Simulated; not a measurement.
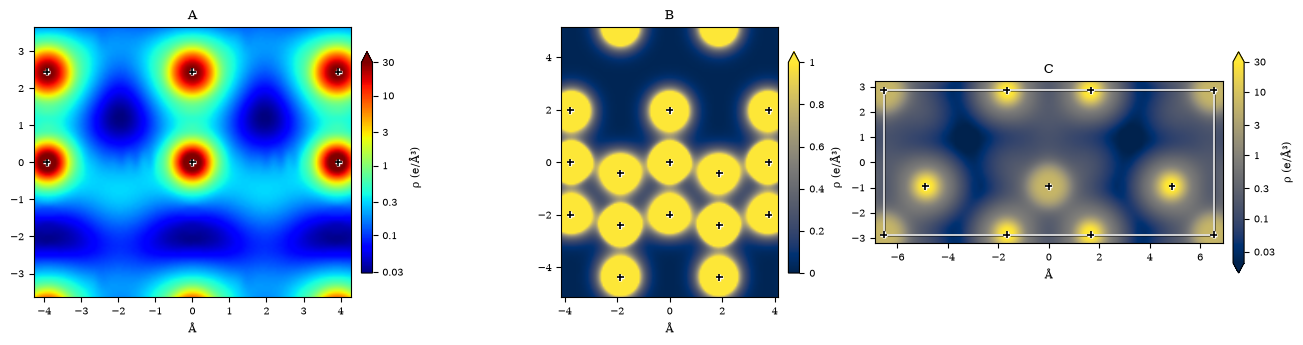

The valence electron density of 3 systems, each on a plane through atoms (crosses mark nuclei in the plane).

Theory: DFT, HSE06, plane waves, PAW.

System 1: GaAs, the (010) plane of the conventional cell. Space group P6₃mc; started from the wurtzite prototype, which need not be the ambient phase; changed on purpose from its base cell (biaxial xy strain -1.6%); computed pressure about 3 GPa in this cell.

```
Ga As
1.0
     3.93208    0.00000    0.00000
    -1.96604    3.40528    0.00000
     0.00000    0.00000    6.58457
Ga As
2 2
Direct
  0.33333 0.66667 0.00169
  0.66667 0.33333 0.50169
  0.33333 0.66667 0.37331
  0.66667 0.33333 0.87331
```

System 2: MoSe2, the (110) plane of the conventional cell. Space group P6₃/mmc; started from the 2H (MoS2) bulk prototype, which need not be the ambient phase; not relaxed (largest force 0.3 eV/Å); computed without spin polarisation.

System 3: TiO2, the (100) plane of the conventional cell. Space group I4₁/amd; started from the anatase prototype, which need not be the ambient phase; computed pressure about −3 GPa in this cell; computed without spin polarisation.

```xyz
12
Lattice="3.7778 0.0000 0.0000 0.0000 3.7778 0.0000 0.0000 0.0000 9.5834" Properties=species:S:1:pos:R:3 pbc="T T T"
Ti    0.0000    1.8889    2.3958
Ti    1.8889    0.0000    7.1875
Ti    0.0000    0.0000    0.0000
Ti    1.8889    1.8889    4.7917
O     0.0000    1.8889    0.4093
O     1.8889    0.0000    5.2010
O     0.0000    0.0000    7.5968
O     1.8889    1.8889    2.8051
O     0.0000    0.0000    1.9865
O     1.8889    1.8889    6.7782
O     0.0000    1.8889    4.3824
O     1.8889    0.0000    9.1741
```

**Which map belongs to which system?**

Panel A is system 1, GaAs: the plane holds Ga and As. Ga–As (2.45 Å): ρ at the midpoint is about 0.48 e/Å³. Panel B is system 3, TiO2: the plane holds Ti and O. Ti–O (1.93 Å): ρ at the midpoint is about 0.75 e/Å³. Panel C is system 2, MoSe2: the plane holds Mo and Se. Mo–Se (2.53 Å): ρ at the midpoint is about 0.54 e/Å³.

Time and hardware: 3 timed runs behind this (HSE06 single point; inputs of 4 to 6 atoms) took 49 to 56 s of wall time each, on 4 to 8 threads of Intel Xeon 6975P-C (Granite Rapids) or Intel Xeon Platinum 8488C (Sapphire Rapids). Launch command of the longest: `dft run input.yaml --threads 4 --pin off --max-ram 3686MiB --backend cpu --events-out ev --progress --plain --runs-dir out`. The hosts were shared, and the program was a development build.
